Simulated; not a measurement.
```yaml
crystal:
  lattice:
    - [7.39800, 0.00000, 0.00000]
    - [-3.69900, 6.40686, 0.00000]
    - [0.00000, 0.00000, 12.00000]
  atoms:
    - { symbol: C, position: [0.96149, 0.98093, 0.07729] }
    - { symbol: C, position: [0.18407, 0.09224, 0.07721] }
    - { symbol: C, position: [0.96269, 0.31330, 0.07809] }
    - { symbol: C, position: [0.18294, 0.42342, 0.07778] }
    - { symbol: C, position: [0.96055, 0.64545, 0.07728] }
    - { symbol: C, position: [0.18503, 0.75766, 0.07725] }
    - { symbol: C, position: [0.29621, 0.98003, 0.07724] }
    - { symbol: C, position: [0.51596, 0.08991, 0.07737] }
    - { symbol: C, position: [0.29408, 0.31196, 0.07735] }
    - { symbol: C, position: [0.51838, 0.42430, 0.07728] }
    - { symbol: C, position: [0.29501, 0.64797, 0.07739] }
    - { symbol: C, position: [0.51742, 0.75895, 0.07733] }
    - { symbol: C, position: [0.62712, 0.97865, 0.07743] }
    - { symbol: C, position: [0.85142, 0.09059, 0.07762] }
    - { symbol: C, position: [0.62809, 0.31432, 0.07737] }
    - { symbol: C, position: [0.85047, 0.42573, 0.07754] }
    - { symbol: C, position: [0.62955, 0.64670, 0.07730] }
    - { symbol: C, position: [0.84927, 0.75656, 0.07723] }
    - { symbol: F, position: [0.03671, 0.33795, 0.34657] }
    - { symbol: H, position: [0.03437, 0.33905, 0.26840] }
```

All numbers below come from DFT PBE, scalar-relativistic, plane waves, PAW.

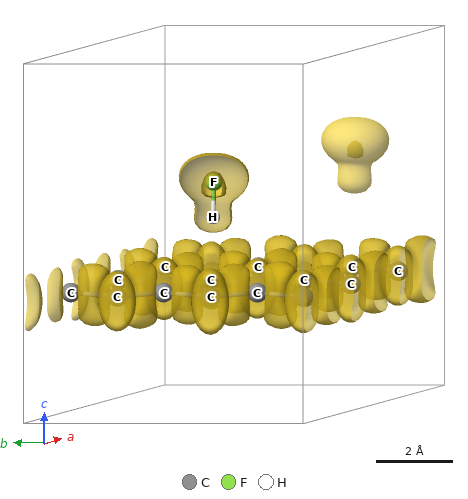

HC18F (slab). Isosurface of the ELF at 0.7 (yellow), seen at an oblique angle. Core shells and regions of very low density are left out. Sticks mark near contacts.

Core electrons are frozen (PAW), and the valence fields are smoothed inside the atomic spheres.

Question: What do the ELF domains correspond to?

Answer: At this value the surface marks out 27 regions between bonded C–C atoms (shared pairs) and one joined region spread over several atoms (F, H), in which their bonds and any lone pairs are merged, counted in one cell of 20 atoms. Counts are for one cell; the picture repeats the cell along the surface.

Values along some short contacts:
F–H (0.94 Å): the ELF climbs to about 0.95 towards the hydrogen, as it does in any bond to H (an ordinary covalent bond to hydrogen). C–C (1.41 Å): the ELF peaks at about 0.95 between the atoms (a covalent bond).

Timing: the PBE relaxation behind this (20 atoms in its input) took 1.9 min of wall time on one thread of Intel Xeon 6975P-C (Granite Rapids), with a peak memory of 0.73 GiB. The command was `dft run input.yaml --threads 1 --pin off --max-ram 3072MiB --backend cpu --events-out ev --progress --plain --runs-dir out`. The host was shared, so the time is rough. The program was a development build.
